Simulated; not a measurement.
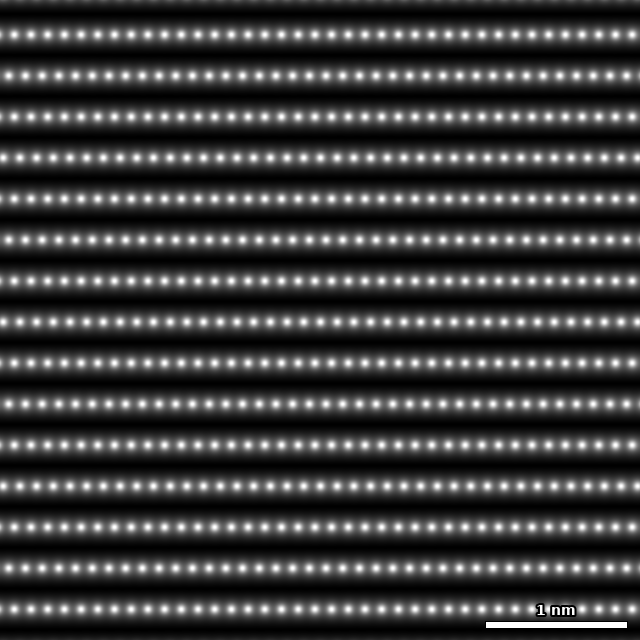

Map of the projected electrostatic potential of Ce (P6_3/mmc, No. 194) along [310]. Computed as the sum of neutral-atom potentials (tabulated electron scattering factors, B = 0.8 Å²) projected along the beam and smoothed by 0.25 Å; brighter is more positive. The display is stretched by a gamma of 0.7; percentages refer to the linear signal. Model: the input geometry of a calculation; the starting structure was generated, so it need not be a known form of this composition.

### Interpret the image.

The columns repeat on a rectangular net of 1.20 × 11.80 Å (plane group p2mg). All columns are alike (Ce). The shortest distance between visible columns is 1.20 Å in projection. Along the beam the structure repeats every 9.70 Å (by the cell; the image doesn't show it).

### What mean inner potential do neutral atoms give for this crystal?

About 24 V (the sum of the forward scattering factors over the cell volume; bonding usually lowers the true value).

The PBE+U single point behind this (4 atoms in its input) took 47 s of wall time on 4 threads (processor not recorded). The program was a development build.
